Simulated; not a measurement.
## Nb: single-point calculation (part 2 of 2)

Nb (slab, 5 atoms in the cell); DFT, PBEsol, all-electron LAPW, scalar-relativistic, no spin polarisation; 12×12×1 k-mesh, Fermi–Dirac smearing of 0.1 eV.

## Output, continued
```
  k-point 42: bands = ["-335.5293", "-335.5293", "-335.5216", "-335.5216", "-335.5113", "-335.5113", "-335.1158", "-335.1158", "-335.1055", "-335.1055", "-335.1030", "-335.1030", "-335.0492", "-335.0421", "-335.0388", "-185.3864", "-185.3864", "-185.3816", "-185.3816", "-185.3777", "-185.3777", "-185.3668", "-185.3668", "-185.3599", "-185.3599", "-184.9791", "-184.9791", "-184.9746", "-184.9746", "-184.9607", "-184.9607", "-184.9590", "-184.9590", "-184.9527", "-184.9527", "-184.9107", "-184.9091", "-184.8981", "-184.8935", "-184.8895", "-47.2443", "-47.2441", "-46.9367", "-46.8900", "-46.7932", "-24.1159", "-24.1069", "-23.8844", "-23.7446", "-23.6337", "-23.6215", "-23.5969", "-23.5711", "-23.5408", "-23.3865", "-23.2490", "-23.2106", "-23.0279", "-22.9425", "-22.6463", "3.2694", "3.3391", "3.3724", "3.6848", "3.8740", "4.0681", "4.0751", "5.2864", "5.5401", "6.4365", "6.8968", "7.8989", "8.8160", "8.8786", "8.9204", "9.7709", "9.8561", "9.9550", "10.0382", "11.6649", "11.7466", "12.7019", "12.7689", "12.8170", "13.0488", "13.2928", "13.5356"]
--- Löwdin populations: 5 sites ---
  site symbol       q [e]
     0     Nb     40.9885
     1     Nb     40.9281
     2     Nb     40.9696
     3     Nb     40.9281
     4     Nb     40.9885
  spilling = 0.000962 (of n_electrons = 205.000000)
```

## File dos.tsv
```
# E-E_F[eV]	g_bin_mean(E)[states/eV]	N(E)
# format = dft-dos/2
# fermi_ev = 7.007524
# fermi_mp_grid = 12 12 1
# fermi_mp_shift = 0 0 0
# tetrahedron_fermi_ev = 6.983393
# g_bin_mean(E): the states in a bin one row spacing wide, centred on E, divided by that spacing. States that the method places at a single energy (under output.dos.method: tetrahedron, those of a tetrahedron whose four corners have one energy) are counted whole in the row whose bin holds that energy (on the edge of two bins, in the lower row). The sum of g_bin_mean over a run of rows, times the row spacing, is the number of states from half a spacing under the first of them to half a spacing over the last (a plain sum, not the trapezoid rule).
-14.000000	0.000000e0	1.200000e2
-13.800000	0.000000e0	1.200000e2
-13.600000	0.000000e0	1.200000e2
-13.400000	0.000000e0	1.200000e2
-13.200000	0.000000e0	1.200000e2
-13.000000	0.000000e0	1.200000e2
-12.800000	0.000000e0	1.200000e2
-12.600000	0.000000e0	1.200000e2
-12.400000	0.000000e0	1.200000e2
-12.200000	0.000000e0	1.200000e2
-12.000000	0.000000e0	1.200000e2
-11.800000	0.000000e0	1.200000e2
-11.600000	0.000000e0	1.200000e2
-11.400000	0.000000e0	1.200000e2
-11.200000	0.000000e0	1.200000e2
-11.000000	0.000000e0	1.200000e2
-10.800000	0.000000e0	1.200000e2
-10.600000	0.000000e0	1.200000e2
-10.400000	0.000000e0	1.200000e2
-10.200000	0.000000e0	1.200000e2
-10.000000	0.000000e0	1.200000e2
-9.800000	0.000000e0	1.200000e2
-9.600000	0.000000e0	1.200000e2
-9.400000	0.000000e0	1.200000e2
-9.200000	0.000000e0	1.200000e2
-9.000000	0.000000e0	1.200000e2
-8.800000	0.000000e0	1.200000e2
-8.600000	0.000000e0	1.200000e2
-8.400000	0.000000e0	1.200000e2
-8.200000	0.000000e0	1.200000e2
-8.000000	0.000000e0	1.200000e2
-7.800000	0.000000e0	1.200000e2
-7.600000	0.000000e0	1.200000e2
-7.400000	0.000000e0	1.200000e2
-7.200000	0.000000e0	1.200000e2
-7.000000	0.000000e0	1.200000e2
-6.800000	0.000000e0	1.200000e2
-6.600000	0.000000e0	1.200000e2
-6.400000	0.000000e0	1.200000e2
-6.200000	0.000000e0	1.200000e2
-6.000000	0.000000e0	1.200000e2
-5.800000	4.852004e-4	1.200000e2
-5.600000	1.669142e-1	1.200093e2
-5.400000	2.220974e-1	1.200567e2
-5.200000	2.341581e-1	1.201006e2
-5.000000	2.796154e-1	1.201501e2
-4.800000	4.978858e-1	1.202268e2
-4.600000	5.151474e-1	1.203302e2
-4.400000	5.742417e-1	1.204392e2
-4.200000	6.299579e-1	1.205594e2
-4.000000	8.984371e-1	1.207039e2
-3.800000	1.102652e0	1.209061e2
-3.600000	3.454071e0	1.212409e2
-3.400000	4.988715e0	1.222632e2
-3.200000	4.216564e0	1.231140e2
-3.000000	6.661981e0	1.241778e2
-2.800000	7.359717e0	1.256283e2
-2.600000	6.975605e0	1.270637e2
-2.400000	6.985249e0	1.285374e2
-2.200000	3.441517e0	1.295655e2
-2.000000	2.699623e0	1.301135e2
-1.800000	3.998101e0	1.306871e2
-1.600000	1.011281e1	1.321510e2
-1.400000	1.100326e1	1.344761e2
-1.200000	7.160847e0	1.361805e2
-1.000000	7.119568e0	1.375309e2
-0.800000	5.342942e0	1.387986e2
-0.600000	7.217721e0	1.399646e2
-0.400000	8.410600e0	1.416527e2
-0.200000	9.953609e0	1.433966e2
0.000000	6.581763e0	1.451595e2
0.200000	5.043447e0	1.462641e2
0.400000	4.511615e0	1.472447e2
0.600000	3.622819e0	1.480626e2
0.800000	3.879589e0	1.487633e2
1.000000	3.568561e0	1.495300e2
1.200000	3.839189e0	1.502620e2
1.400000	4.311115e0	1.510994e2
1.600000	5.100353e0	1.520485e2
1.800000	3.929756e0	1.529531e2
2.000000	4.452208e0	1.537501e2
2.200000	5.296351e0	1.547100e2
2.400000	6.059015e0	1.558427e2
2.600000	6.918448e0	1.572281e2
2.800000	7.224795e0	1.585761e2
3.000000	8.269729e0	1.601928e2
3.200000	7.254770e0	1.616857e2
3.400000	8.381311e0	1.632875e2
3.600000	5.160786e0	1.645842e2
3.800000	6.437969e0	1.657088e2
4.000000	9.151216e0	1.672222e2
4.200000	5.939857e0	1.689053e2
4.400000	3.886263e0	1.698431e2
4.600000	3.290382e0	1.705387e2
4.800000	3.116730e0	1.711770e2
5.000000	2.979425e0	1.718037e2
5.200000	2.160243e0	1.723154e2
5.400000	1.355450e0	1.726872e2
5.600000	8.565196e-1	1.728800e2
5.800000	7.010928e-1	1.730332e2
6.000000	6.446275e-1	1.731664e2
6.200000	6.297692e-1	1.732929e2
6.400000	6.456075e-1	1.734198e2
6.600000	6.623081e-1	1.735524e2
6.800000	5.888140e-1	1.736773e2
7.000000	4.195833e-1	1.737797e2
7.200000	3.256850e-1	1.738534e2
7.400000	2.561182e-1	1.739129e2
7.600000	1.391188e-1	1.739519e2
7.800000	9.295803e-2	1.739732e2
8.000000	9.054855e-2	1.740000e2
```

## File populations.tsv
```
# site	symbol	l	j	q
# orbitals = lowdin
# n_electrons = 205.000000
# spilling = 0.000962
# projection_atom_Nb: 1s2 2s2 2p6 3s2 3p6 3d10 4s2 4p6 4d4 5s1
0	Nb	0_1S	-	1.999996
0	Nb	0_2S	-	1.999830
0	Nb	0_3S	-	1.996974
0	Nb	0_4S	-	1.946710
0	Nb	0_5S	-	0.764212
0	Nb	1_2P	-	5.999999
0	Nb	1_3P	-	5.999849
0	Nb	1_4P	-	5.971299
0	Nb	2_3D	-	9.999974
0	Nb	2_4D	-	4.309657
1	Nb	0_1S	-	1.999995
1	Nb	0_2S	-	1.999779
1	Nb	0_3S	-	1.996048
1	Nb	0_4S	-	1.930996
1	Nb	0_5S	-	0.701192
1	Nb	1_2P	-	5.999999
1	Nb	1_3P	-	5.999866
1	Nb	1_4P	-	5.975210
1	Nb	2_3D	-	9.999967
1	Nb	2_4D	-	4.325065
2	Nb	0_1S	-	1.999995
2	Nb	0_2S	-	1.999777
2	Nb	0_3S	-	1.996009
2	Nb	0_4S	-	1.930400
2	Nb	0_5S	-	0.708611
2	Nb	1_2P	-	5.999999
2	Nb	1_3P	-	5.999860
2	Nb	1_4P	-	5.973919
2	Nb	2_3D	-	9.999966
2	Nb	2_4D	-	4.361080
3	Nb	0_1S	-	1.999995
3	Nb	0_2S	-	1.999779
3	Nb	0_3S	-	1.996048
3	Nb	0_4S	-	1.930996
3	Nb	0_5S	-	0.701192
3	Nb	1_2P	-	5.999999
3	Nb	1_3P	-	5.999866
3	Nb	1_4P	-	5.975210
3	Nb	2_3D	-	9.999967
3	Nb	2_4D	-	4.325065
4	Nb	0_1S	-	1.999996
4	Nb	0_2S	-	1.999830
4	Nb	0_3S	-	1.996974
4	Nb	0_4S	-	1.946710
4	Nb	0_5S	-	0.764212
4	Nb	1_2P	-	5.999999
4	Nb	1_3P	-	5.999849
4	Nb	1_4P	-	5.971299
4	Nb	2_3D	-	9.999974
4	Nb	2_4D	-	4.309657
```

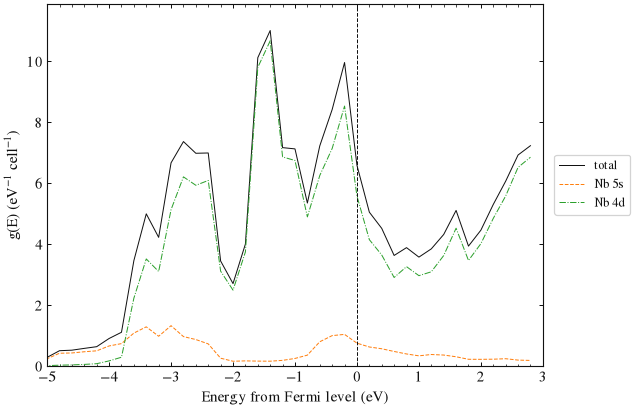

Fig. 1: Density of states (projected on atomic shells), with energies from the Fermi level. There are states at the Fermi level: a metal at this level of theory.

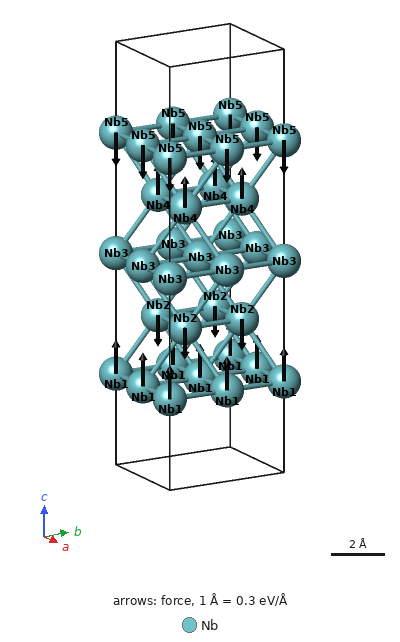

Fig. 2: Forces on the atoms as black arrows (ball-and-stick view of the 2 × 2 repeat of the cell, with the vacuum cut short, seen slightly off an axis; atoms are numbered from 1 in the order of the input). The largest act on Nb1, Nb5 (0.39 eV/Å); Nb2, Nb4 (0.36 eV/Å). The geometry is not a stationary point of this energy.

The run was set up as follows.

## Input file
```yaml
crystal:
  lattice:
    - [2.8349627735, 0.0, 0.0]
    - [-0.9449875912, 2.6728285354, 0.0]
    - [0.0, 0.0, 25.2589]
  atoms:
    - { symbol: Nb, position: [0.0, 0.0, 0.3167190646] }
    - { symbol: Nb, position: [0.5, 0.5, 0.408359532] }
    - { symbol: Nb, position: [0.0, 0.0, 0.5] }
    - { symbol: Nb, position: [0.5, 0.5, 0.591640468] }
    - { symbol: Nb, position: [0.0, 0.0, 0.6832809354] }
kpoints:
  mp_grid: { grid: [12, 12, 1] }
scf:
  occupations: { method: fermi_dirac, width: 0.1 }
hamiltonian:
  xc: pbesol
  pseudopotentials: { kind: all_electron, lapw: { basis_error: 0.001 } }
output:
  forces: true
  stress: true
  eigenvalues: true
  populations: true
  dos: { projected: true, de: 0.2, e_range: [-14, 8] }
efield:
  axis: 3
  amplitude: 0
  dipole_correction: true
```

Run as:
```bash
dft run input.yaml --threads 2 --pin off --max-ram 4096MiB --backend cpu --events-out ev --progress --plain --runs-dir out
```

## Results in brief

```json
{"quantity": "outcome", "value": "converged"}
{"quantity": "electrons in bands", "value": "145"}
{"quantity": "free energy", "value": "−519442.4142 eV"}
{"quantity": "Fermi energy", "value": "7.008 eV"}
{"quantity": "electronic character", "value": "metal"}
{"quantity": "largest force (length of the vector)", "value": "0.392 eV/Å"}
{"quantity": "hardware", "value": "2 threads of Arm Neoverse V2, 24 GiB of memory available, shared host"}
{"quantity": "wall time", "value": "3 min (CPU time 5.9 min)"}
{"quantity": "peak memory", "value": "1 GiB"}
```
